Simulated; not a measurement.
## LuHg: a changed input and its effect

System: LuHg (Pm-3m, 2 atoms in the cell).
Method of run A: DFT, PBE, all-electron LAPW, scalar-relativistic, no spin polarisation.

Text and figures count atoms from 1; the logs count them from 0 in places.

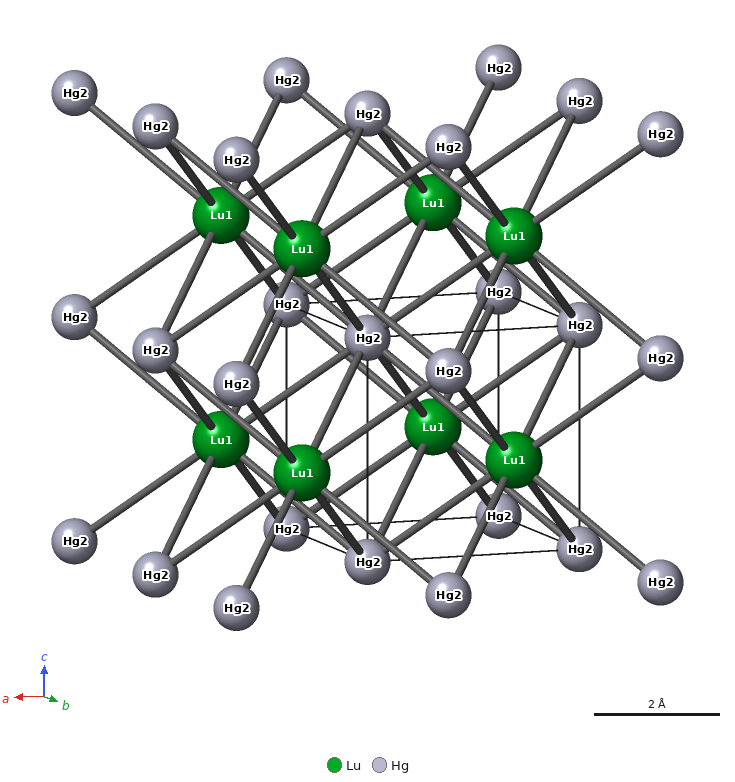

Fig. 1: The structure (ball-and-stick view of the cell of the calculation, repeated 2 × 2 × 2, seen at an oblique angle; atoms are numbered from 1 in the order of the input). Near neighbours in the crystal (not all of them lie inside the picture): Lu has 8 Hg at 3.16 Å; Hg has 8 Lu at 3.16 Å.

The input, run A:
```yaml
crystal:
  lattice:
    - [3.6531332628, 0.0, 0.0]
    - [0.0, 3.6531332628, 0.0]
    - [0.0, 0.0, 3.6531332628]
  atoms:
    - { symbol: Lu, position: [0.5, 0.5, 0.5] }
    - { symbol: Hg, position: [0.0, 0.0, 0.0] }
kpoints:
  mp_grid: { grid: [11, 11, 11] }
  band_path:
    path:
      - [0.0, 0.0, 0.0]
      - [0.0, 0.5, 0.0]
      - [0.5, 0.5, 0.0]
      - [0.0, 0.0, 0.0]
      - [0.5, 0.5, 0.5]
      - [0.0, 0.5, 0.0]
      - [0.5, 0.5, 0.5]
      - [0.5, 0.5, 0.0]
    npoints: 14
scf:
  occupations: { method: fermi_dirac, width: 0.05 }
hamiltonian:
  xc: pbe
  pseudopotentials: { kind: all_electron, lapw: { basis_error: 0.0005 } }
output:
  forces: true
  stress: true
  eigenvalues: true
  populations: true
  dos: { projected: true, de: 0.2, e_range: [-14, 8] }
```

Command:
```bash
dft run input.yaml --threads 1 --pin off --max-ram 2048MiB --backend cpu --events-out ev --progress --plain --runs-dir out
```

Hardware: 1 thread of Intel Xeon @ 2.50GHz (Skylake/Cascade Lake), 16 GiB of memory available, shared host.

Output, shortened to warnings, some set-up lines, iterations and results (run A):
```
Basis set: ecut = 222.73776089807285 eV, 365 PW (Γ), exchange–correlation at level 2
Symmetry: 48 space group operations
k-points: 56 of 1331
Initial density: superposition of atomic densities (chi_scale 0.1, normalization cell, long waves kept (reshape's long-wave potential 0.00 eV rms))
[...]
SCF iter   1: F=—  HF=-930074.099697 eV  |F-HF|=—  |Δ(HF+E_count)|=         —  Δρ=1.55e-2  dr2=9.02e-2  ethr=1.30e-4  ⟨swp⟩=2.9  Hψ=14806  notcnv=0
SCF iter   2: F=—  HF=-930073.863319 eV  |F-HF|=—  |Δ(HF+E_count)|=   2.36e-1  Δρ=8.92e-3  dr2=7.63e-2  ethr=1.30e-4  ⟨swp⟩=3.0  Hψ=7598  notcnv=0
SCF iter   3: F=—  HF=-930073.808388 eV  |F-HF|=—  |Δ(HF+E_count)|=   5.49e-2  Δρ=6.79e-3  dr2=3.52e-2  ethr=1.11e-4  ⟨swp⟩=2.0  Hψ=6977  notcnv=0
SCF iter   4: F=—  HF=-930073.808999 eV  |F-HF|=—  |Δ(HF+E_count)|=         —  Δρ=2.87e-3  dr2=6.68e-3  ethr=5.10e-5  ⟨swp⟩=2.0  Hψ=6841  notcnv=0
SCF iter   5: F=—  HF=-930073.804032 eV  |F-HF|=—  |Δ(HF+E_count)|=   4.97e-3  Δρ=2.13e-3  dr2=4.60e-3  ethr=9.68e-6  ⟨swp⟩=2.0  Hψ=6947  notcnv=0
SCF iter   6: F=—  HF=-930073.803756 eV  |F-HF|=—  |Δ(HF+E_count)|=   2.76e-4  Δρ=8.33e-4  dr2=6.89e-4  ethr=6.67e-6  ⟨swp⟩=2.0  Hψ=6920  notcnv=0
SCF iter   7: F=—  HF=-930073.803702 eV  |F-HF|=—  |Δ(HF+E_count)|=   5.38e-5  Δρ=2.03e-4  dr2=2.33e-5  ethr=3.39e-8  ⟨swp⟩=2.0  Hψ=11766  notcnv=0
SCF iter   8: F=—  HF=-930073.803705 eV  |F-HF|=—  |Δ(HF+E_count)|=   3.02e-6  Δρ=7.37e-5  dr2=2.68e-6  ethr=3.38e-8  ⟨swp⟩=2.0  Hψ=6948  notcnv=0
SCF iter   9: F=—  HF=-930073.803706 eV  |F-HF|=—  |Δ(HF+E_count)|=   6.10e-7  Δρ=1.50e-5  dr2=1.50e-7  ethr=3.88e-9  ⟨swp⟩=2.0  Hψ=6950  notcnv=0
SCF iter  10: F=-930073.803706 eV  HF=-930073.803706 eV  |F-HF|=1.16e-10  |Δ(HF+E_count)|=   3.10e-8  Δρ=4.39e-6  dr2=9.09e-9  ethr=2.18e-10  ⟨swp⟩=2.7  Hψ=7009  notcnv=0
SCF 1 converged in 10 iterations: F = -930073.803706 eV  dr2 = 9.09e-9
NSCF: frozen V_eff on 99 k-points
SCF converged after 10 iterations
Free energy (F): -930073.803706 eV
Harris-Foulkes:  -930073.803706 eV  (|F-HF|=1.16e-10)
Internal energy: -930073.795310 eV  (E = F + TS)
E sigma→0 (E₀):  -930073.799508 eV
Entropy (-TS):   -0.008396 eV (-4.198 meV/atom)
Fermi energy:    18.413896 eV
--- Per-component energies (eV) ---
  E_band       = -2980.536606
  E_kinetic    = 1050240.761833
  E_xc         = -18344.929882
  E_electrostatic = -1961969.627261  (all electrons and nuclei)
  E_smearing   = -0.008396  (= −TS)
  E_closure    = 0.000000  (closes the sum)
  E_atoms      = -930068.228053  (free atoms, spherical and without spin; not in F)
  Σ components = -930073.803706   (vs F -930073.803706, Δ=0.00e0)
  Basis errors (estimates in eV, not in F): energy 1.3e-4 per atom: plane waves 1.1e-4 (5.8e-5 summed), levels above the bands 9.5e-84, relativity 1.9e-8, radial functions 1.9e-5, core shells 2.6e-7; eigenvalues (radial functions only) 1.1e-6; not estimated: angular momenta, meshes, grids; target …
--- Forces (eV/Å), atoms counted from 1 ---
  atom   1  Lu    -0.00000000     0.00000000     0.00000000
  atom   2  Hg    -0.00000000    -0.00000000     0.00000000
  max |Σ_I F_I| component: 1.34e-29 eV/Å
--- Stress (GPa, compression-positive) ---
       -0.001913      -0.000000       0.000000
       -0.000000      -0.001913       0.000000
        0.000000       0.000000      -0.001913
  P = ⅓ Tr σ = -0.0019 GPa (-0.019 kbar)
--- Löwdin populations: 2 sites ---
  site symbol       q [e]
     0     Lu     71.4502
     1     Hg     79.0247
  spilling = 0.003478 (of n_electrons = 151.000000)
```

The input of run B differs as follows (lines with − go, lines with + come):
```diff
-    npoints: 14
+    npoints: 8
-  pseudopotentials: { kind: all_electron, lapw: { basis_error: 0.0005 } }
+  pseudopotentials:
+    kind: all_electron
+    lapw: { basis_error: 0.0005 }
+    relativity: none
-  dos: { projected: true, de: 0.2, e_range: [-14, 8] }
```

What does this change do to the results?

Run B is non-relativistic, while run A includes scalar relativity. The total energies belong to different models, so their difference says nothing on which is more stable or more accurate. The pressure goes from 0.00 to 11.00 GPa. The SCF takes 11 iterations against 10.

Output, shortened to warnings, some set-up lines, iterations and results (run B):
```
Basis set: ecut = 221.22882278905607 eV, 365 PW (Γ), exchange–correlation at level 2
Symmetry: 48 space group operations
k-points: 56 of 1331
Initial density: superposition of atomic densities (chi_scale 0.1, normalization cell, long waves kept (reshape's long-wave potential 0.00 eV rms))
[...]
SCF iter   1: F=—  HF=-878072.391709 eV  |F-HF|=—  |Δ(HF+E_count)|=         —  Δρ=1.41e-2  dr2=1.01e-1  ethr=1.47e-4  ⟨swp⟩=3.0  Hψ=14776  notcnv=0
SCF iter   2: F=—  HF=-878072.133523 eV  |F-HF|=—  |Δ(HF+E_count)|=   2.58e-1  Δρ=6.88e-3  dr2=2.58e-2  ethr=1.47e-4  ⟨swp⟩=3.0  Hψ=7502  notcnv=0
SCF iter   3: F=—  HF=-878072.109626 eV  |F-HF|=—  |Δ(HF+E_count)|=   2.39e-2  Δρ=5.65e-3  dr2=1.65e-2  ethr=3.74e-5  ⟨swp⟩=2.0  Hψ=6944  notcnv=0
SCF iter   4: F=—  HF=-878072.109284 eV  |F-HF|=—  |Δ(HF+E_count)|=         —  Δρ=2.94e-3  dr2=5.28e-3  ethr=2.39e-5  ⟨swp⟩=2.0  Hψ=6944  notcnv=0
SCF iter   5: F=—  HF=-878072.109046 eV  |F-HF|=—  |Δ(HF+E_count)|=   2.38e-4  Δρ=1.89e-3  dr2=2.54e-3  ethr=7.65e-6  ⟨swp⟩=2.0  Hψ=6936  notcnv=0
SCF iter   6: F=—  HF=-878072.108800 eV  |F-HF|=—  |Δ(HF+E_count)|=   2.47e-4  Δρ=8.87e-4  dr2=5.72e-4  ethr=3.69e-6  ⟨swp⟩=2.0  Hψ=6944  notcnv=0
SCF iter   7: F=—  HF=-878072.108846 eV  |F-HF|=—  |Δ(HF+E_count)|=   4.60e-5  Δρ=2.60e-4  dr2=3.73e-5  ethr=5.41e-8  ⟨swp⟩=2.0  Hψ=11760  notcnv=0
SCF iter   8: F=—  HF=-878072.108847 eV  |F-HF|=—  |Δ(HF+E_count)|=   1.27e-6  Δρ=8.82e-5  dr2=4.31e-6  ethr=5.41e-8  ⟨swp⟩=2.0  Hψ=6944  notcnv=0
SCF iter   9: F=—  HF=-878072.108847 eV  |F-HF|=—  |Δ(HF+E_count)|=   3.32e-7  Δρ=3.63e-5  dr2=7.24e-7  ethr=6.24e-9  ⟨swp⟩=2.0  Hψ=6944  notcnv=0
SCF iter  10: F=—  HF=-878072.108847 eV  |F-HF|=—  |Δ(HF+E_count)|=   8.04e-8  Δρ=1.20e-5  dr2=8.25e-8  ethr=1.05e-9  ⟨swp⟩=2.4  Hψ=6968  notcnv=0
SCF iter  11: F=-878072.108847 eV  HF=-878072.108847 eV  |F-HF|=3.49e-10  |Δ(HF+E_count)|=   1.59e-8  Δρ=3.39e-6  dr2=4.94e-9  ethr=1.20e-10  ⟨swp⟩=2.0  Hψ=6946  notcnv=0
SCF 1 converged in 11 iterations: F = -878072.108847 eV  dr2 = 4.94e-9
NSCF: frozen V_eff on 57 k-points
SCF converged after 11 iterations
Free energy (F): -878072.108847 eV
Harris-Foulkes:  -878072.108847 eV  (|F-HF|=3.49e-10)
Internal energy: -878072.086761 eV  (E = F + TS)
E sigma→0 (E₀):  -878072.097804 eV
Entropy (-TS):   -0.022086 eV (-11.043 meV/atom)
Fermi energy:    18.812639 eV
--- Per-component energies (eV) ---
  E_band       = -3108.997460
  E_kinetic    = 877856.814279
  E_xc         = -17295.669677
  E_electrostatic = -1738633.231363  (all electrons and nuclei)
  E_smearing   = -0.022086  (= −TS)
  E_closure    = 0.000000  (closes the sum)
  E_atoms      = -878066.087342  (free atoms, spherical and without spin; not in F)
  Σ components = -878072.108847   (vs F -878072.108847, Δ=0.00e0)
  Basis errors (estimates in eV, not in F): energy 1.3e-4 per atom: plane waves 1.1e-4 (5.6e-5 summed), levels above the bands 2.7e-83, relativity 0.0e0, radial functions 2.2e-5, core shells 5.4e-7; eigenvalues (radial functions only) 1.4e-6; not estimated: angular momenta, meshes, grids; target …
--- Forces (eV/Å), atoms counted from 1 ---
  atom   1  Lu    -0.00000000     0.00000000    -0.00000000
  atom   2  Hg    -0.00000000    -0.00000000     0.00000000
  max |Σ_I F_I| component: 5.26e-30 eV/Å
--- Stress (GPa, compression-positive) ---
       10.996034      -0.000000       0.000000
       -0.000000      10.996034      -0.000000
        0.000000      -0.000000      10.996034
  P = ⅓ Tr σ = 10.9960 GPa (109.960 kbar)
--- Löwdin populations: 2 sites ---
  site symbol       q [e]
     0     Lu     71.5503
     1     Hg     78.9473
  spilling = 0.003327 (of n_electrons = 151.000000)
```

The two runs side by side:

| quantity | run A | run B |
| --- | --- | --- |
| outcome | converged | converged |
| free energy per atom (eV) | −465036.9019 | −439036.0544 |
| energy per atom, smearing taken to zero (eV) | −465036.8998 | −439036.0489 |
| pressure (GPa) | 0.00 | 11.00 |
| largest force (eV/Å) | 0.000 | 0.000 |
| SCF iterations | 10 | 11 |
| irreducible k-points | 56 | 56 |
| plane waves at Γ | 365 | 365 |
| wall time (shared host) | 39 s | 37 s |

For both runs: Spin–orbit coupling is left out, which matters for Hg. For run B: The cell is under a pressure of 11.0 GPa at this level, so it is not at its volume of zero pressure.
